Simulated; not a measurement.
**Single-point calculation, with input and output: WSe (part 2 of 2)**

The same run, continued: WSe (Fm-3m, 2 atoms in the cell); DFT r2SCAN+U, scalar-relativistic, plane waves, PAW, Ueff = 6.2 eV on W d, spin-polarised; cutoff 500 eV, 12×12×12 k-mesh, Gaussian smearing of 0.1 eV, collinear spins. The structure was built on a prototype by a generator; it need not be a known phase. It belongs to a series of runs on one base structure; here: volume fm: 0.96 V/V0.

Geometry of the input (Å; fractional positions):
```
0.0000  2.8144  2.8144
2.8144  0.0000  2.8144
2.8144  2.8144  0.0000
W  0.0000  0.0000  0.0000
Se 0.5000  0.5000  0.5000
```

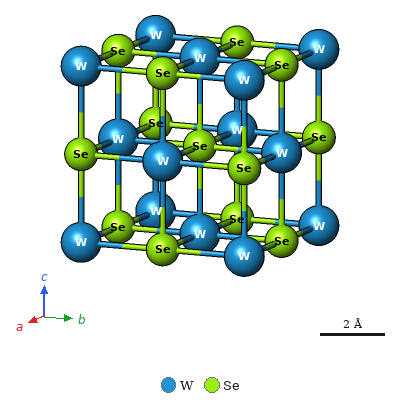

**Figure 1.** The structure (ball-and-stick view of the cell 4 times as large as that of the calculation, set on its symmetry axes, seen slightly off an axis). An atom can appear more than once, as a periodic image.

Log, continued:
```
k-points: 163 of 1728
Initial density: read from a saved state, or passed on in memory by an earlier SCF of this step, an earlier step, the calling program or the single point that the run made first
Starting moments: Σ|m| = 1 μB on 1 of 2 sites; this step starts from the density that it was given
Initial wavefunctions: those read from a saved state, or passed on in memory by an earlier step or the calling program
iter 1 solved again at ethr=4.24e-11 eV; its pass at ethr=3.33e-6 eV (dr2=1.27e-8 eV) is discarded
SCF iter   1: F=-15870.152844 eV  HF=-15870.152844 eV  |F-HF|=8.68e-9  |Δ(HF+E_count)|=         —  Δρ=4.18e-6 (↑4.18e-6 ↓4.09e-6)  dr2=1.27e-8  dr2_τ=5.72e-10  dr2_m=8.42e-11  M=4.000 μB ∫|m|=4.506 μB  ethr=4.24e-11  ⟨swp⟩=1.0  Hψ=36110  notcnv=0
preconditioner: auto → Kerker (q_TF=auto, 2.554 Å⁻¹)  [metal: Δε(μ)=0.020 eV  Ē_g=10.904 eV  σ=0.100 eV  W_gap=0.11  n_scr=14 (ndim 8)  ℏωp=19.3 eV  f_vac=0.000  D(μ)=1.16/eV (n_scr^D=8)]
spin=Collinear: Kerker preconditioning applied to the charge; magnetization (m = ρ↑ − ρ↓) channel mixes plain (no charge-response kernel on spin).
SCF iter   2: F=-15870.153056 eV  HF=-15870.153046 eV  |F-HF|=9.64e-6  |Δ(HF+E_count)|=   2.02e-4  Δρ=1.48e-4 (↑1.48e-4 ↓1.09e-4)  dr2=7.63e-6  dr2_τ=4.67e-7  dr2_m=3.67e-6  M=4.000 μB ∫|m|=4.504 μB  ethr=3.33e-6  ⟨swp⟩=1.0  Hψ=29132  notcnv=0
SCF iter   3: F=-15870.153440 eV  HF=-15870.153441 eV  |F-HF|=7.60e-7  |Δ(HF+E_count)|=   3.95e-4  Δρ=5.87e-5 (↑5.87e-5 ↓3.10e-5)  dr2=1.94e-6  dr2_τ=1.31e-7  dr2_m=4.92e-7  M=4.000 μB ∫|m|=4.497 μB  ethr=5.48e-8  ⟨swp⟩=1.0  Hψ=19289  notcnv=0
SCF iter   4: F=-15870.153442 eV  HF=-15870.153442 eV  |F-HF|=1.32e-8  |Δ(HF+E_count)|=   1.67e-6  Δρ=3.40e-6 (↑3.40e-6 ↓2.30e-6)  dr2=6.11e-9  dr2_τ=9.44e-10  dr2_m=6.08e-10  M=4.000 μB ∫|m|=4.496 μB  ethr=3.33e-10  ⟨swp⟩=2.0  Hψ=18944  notcnv=0
SCF iter   5: F=-15870.153442 eV  HF=-15870.153442 eV  |F-HF|=1.32e-8  |Δ(HF+E_count)|=  7.82e-11  Δρ=3.40e-6 (↑3.40e-6 ↓2.31e-6)  dr2=6.13e-9  dr2_τ=9.47e-10  dr2_m=6.11e-10  M=4.000 μB ∫|m|=4.496 μB  ethr=2.04e-11  ⟨swp⟩=1.0  Hψ=22545  notcnv=0
SCF 2 converged in 5 iterations: F = -15870.153442 eV  dr2 = 6.13e-9
an SCF along what the orbitals of the run's state read of its open shells (or to have them read: on a GPU, or by another smearing), with 32 of the crystal's symmetry operations given up (163 k-points in place of 72), reached no lower state that the run goes on to. This is no proof of a minimum
the search or the solves at the SCF's close seem to have found levels that the self-consistency loop had missed (the run counts 1). By its estimate they hold under 1e-12 electrons; where the run keeps them, the occupations were computed again with them
this state was not tested for a lower state beside it, because the mixer in use, unlike msr1, does not test its closes by its own steps (another_mixer; see scf.mixing.algorithm and scf.lower_state_search)
SCF converged after 22 iterations
Magnetization: 4.0000 μB (17.0000 up, 13.0000 down)
Absolute magnetization: 4.4859 μB (∫|ρ↑−ρ↓|, with the PAW one-centre terms)
Spin contamination: 0.1769 ħ² per cell (⟨S²⟩ above its minimum at these occupations)
Per-site moments (μB) at R_I (Å): [(3.1576851919994593, 1.16095936633875), (-0.21231829772928776, 1.16095936633875)]
Free energy (F): -15870.152844 eV
Harris-Foulkes:  -15870.152844 eV  (|F-HF|=8.67e-9)
Internal energy: -15870.147057 eV  (E = F + TS)
E sigma→0 (E₀):  -15870.149951 eV
Entropy (-TS):   -0.005787 eV (-2.894 meV/atom)
Fermi energy:    12.919457 eV
--- Per-component energies (eV) ---
  E_band       = -559.648043
  E_kinetic    = 573.392396
  E_local      = -3167.017437  (includes V_loc(G=0)·N_el)
  E_nonlocal   = -587.806010
  E_hartree    = 1454.543207
  E_xc         = -346.778836
  E_vxc        = -366.677416  (∫ρ·V_xc dr)
  E_hubbard    = 2.263953  (on-site DFT+U / exact-exchange correction)
  E_vhub       = -10.133751  (the Hubbard potential's part of the band-sum identity)
  E_paw        = -10521.225043  (= ΣΔE_a)
  E_vpaw       = 69.728561  (= ΣTr[D̂ρ^β])
  E_aug_tail   = -0.000260  (compensation charges beyond the density's cutoff)
  E_vtau       = 19.781984  (kinetic-family band-sum trace: ∫τ·v_τ [+ j·A + Jᵃ·Aᵃ] dr)
  E_ewald      = -3275.166307
  E_core_change = -2.352719  (= ΣΔE_core)
  E_smearing   = -0.005787  (= −TS)
  E_closure    = 0.000000  (closes the sum)
  Σ components = -15870.152844   (vs F -15870.152844, Δ=0.00e0)
--- Forces (eV/Å), atoms counted from 1 ---
  atom   1  W     -0.00000000     0.00000000     0.00000000
  atom   2  Se     0.00000000    -0.00000000     0.00000000
  max |Σ_I F_I| component: 5.46e-30 eV/Å
--- Stress (GPa, compression-positive) ---
        3.449238       0.000000       0.000000
        0.000000       3.449238      -0.000000
        0.000000      -0.000000       3.449238
  P = ⅓ Tr σ = 3.4492 GPa (34.492 kbar)
--- Band table (eV; the first three rows and the last of 144) ---
  k-point 0 ↑: bands = ["-63.2320", "-36.3064", "-36.3064", "-36.2945", "-36.2945", "-36.2945", "-27.2850", "-27.2850", "-27.2850", "-2.3379", "7.6730", "7.6730", "7.6730", "9.9553", "9.9553", "10.7797", "10.7797", "10.7797", "12.8463", "21.1969"]
  k-point 1 ↑: bands = ["-63.2319", "-36.3064", "-36.3064", "-36.2944", "-36.2944", "-36.2944", "-27.2876", "-27.2853", "-27.2853", "-2.2684", "7.5256", "7.6978", "7.6978", "9.4450", "9.4450", "10.2655", "11.4545", "11.4545", "13.5901", "21.2257"]
  k-point 2 ↑: bands = ["-63.2320", "-36.3063", "-36.3063", "-36.2943", "-36.2943", "-36.2943", "-27.2947", "-27.2859", "-27.2859", "-2.0700", "7.0173", "7.6956", "7.6956", "8.9348", "8.9348", "9.7008", "12.5147", "12.5147", "14.8831", "20.6323"]
  k-point 71 ↓: bands = ["-61.4562", "-36.3406", "-36.3404", "-36.3393", "-36.3393", "-36.3392", "-24.7042", "-24.7042", "-24.6952", "-1.1397", "8.2527", "8.2527", "8.4291", "16.1625", "17.4859", "17.4859", "18.1640", "19.5512", "21.0659", "21.3147"]
Occupation matrices written to [file]
--- Löwdin populations: 2 sites ---
  site symbol       q [e]    m [muB]
     0      W     13.3893     4.3300
     1     Se     16.5183    -0.3882
  spilling = 0.003080 (of n_electrons = 30.000000)
```

File populations.tsv:
```
# site	symbol	l	j	q_up	q_dn
# orbitals = lowdin
# n_electrons = 30.000000
# spilling = 0.003080
# projection_atom_W: [Kr 4d10 4f14] 5s2 5p6 5d4 6s2
# projection_atom_Se: [Ar] 3d10 4s2 4p4
0	W	0_5S	-	0.996636	0.996221
0	W	0_6S	-	0.458936	0.211007
0	W	1_5P	-	2.997459	2.998507
0	W	2_5D	-	4.406622	0.323920
1	Se	0_4S	-	0.925129	0.898642
1	Se	1_4P	-	2.139959	2.554785
1	Se	2_3D	-	4.999948	4.999814
```

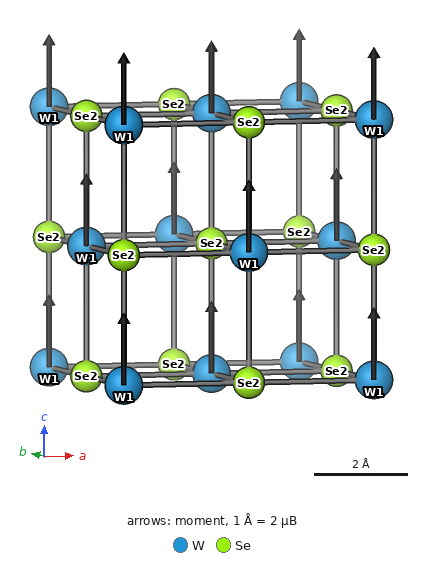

**Figure 2.** Magnetic moments of the sites as black arrows (ball-and-stick view of the cell 4 times as large as that of the calculation, set on its symmetry axes, seen at an oblique angle; atoms are numbered from 1 in the order of the input); small moments hardly show. The run is collinear, so the axis drawn is arbitrary. Site moments: W1 (3.16 μB); Se2 (−0.21 μB). They are counted near the atoms and needn't add up to the moment of the cell.

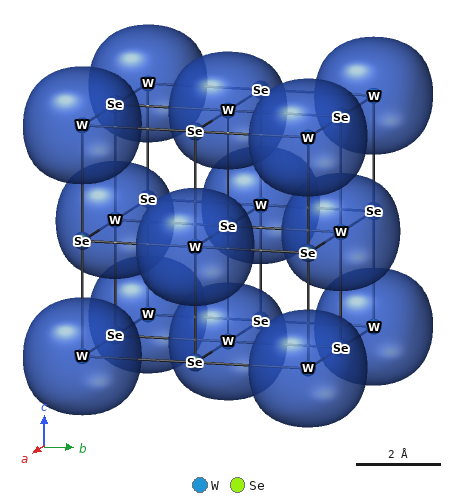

**Figure 3.** Isosurface of the spin density (up minus down) at +0.08 e/Å³ (blue), seen slightly off an axis. Sticks mark near contacts. The outline is the cell set on symmetry axes. The cell of the calculation (2 atoms) carries 4.0 μB net. The plotted fields are those of the smooth pseudo-waves, so they aren't physical inside the PAW spheres.

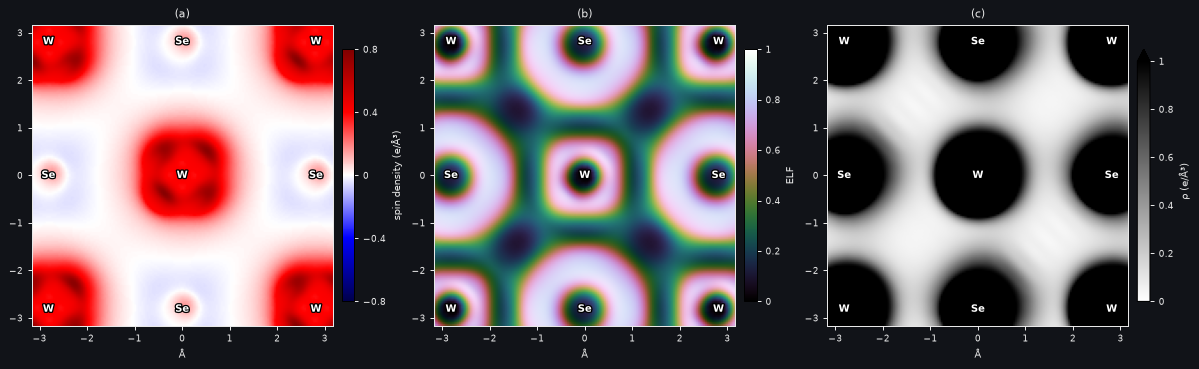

**Figure 4.** (a) spin density; (b) ELF; (c) valence electron density on the (100) plane of the conventional cell. Atoms in the plane: W and Se. W–Se (2.81 Å): ρ at the midpoint is about 0.32 e/Å³; the ELF is about 0.45 at the midpoint. Away from the nuclei the density in this plane falls to 0.07 e/Å³ at its lowest. The strong features right at W lie inside the PAW spheres (semicore, d or f shells) and say nothing about bonding. The cell of the calculation (2 atoms) carries 4.0 μB net.

Key numbers:

```json
{"quantity": "outcome", "value": "converged"}
{"quantity": "space group (tolerance 0.01 Å)", "value": "Fm-3m (225)"}
{"quantity": "electrons treated", "value": "30"}
{"quantity": "free energy", "value": "−15870.1528 eV"}
{"quantity": "Fermi energy", "value": "12.919 eV"}
{"quantity": "gap on the k-point mesh", "value": "none (metallic)"}
{"quantity": "net moment of the cell", "value": "4.00 μB"}
{"quantity": "integrated absolute moment", "value": "4.49 μB"}
{"quantity": "pressure", "value": "3.45 GPa"}
{"quantity": "largest force (length of the vector)", "value": "under 0.001 eV/Å"}
{"quantity": "wall time", "value": "1.8 min"}
{"quantity": "peak memory", "value": "1.3 GiB"}
```

The electronic state found may not be the lowest one. The program warns: no lower state was ruled out. Spin–orbit coupling is left out, which matters for W.

Hardware: one thread of virtual AMD Turin (Zen 5). The host was shared with other jobs. The program was a development build.
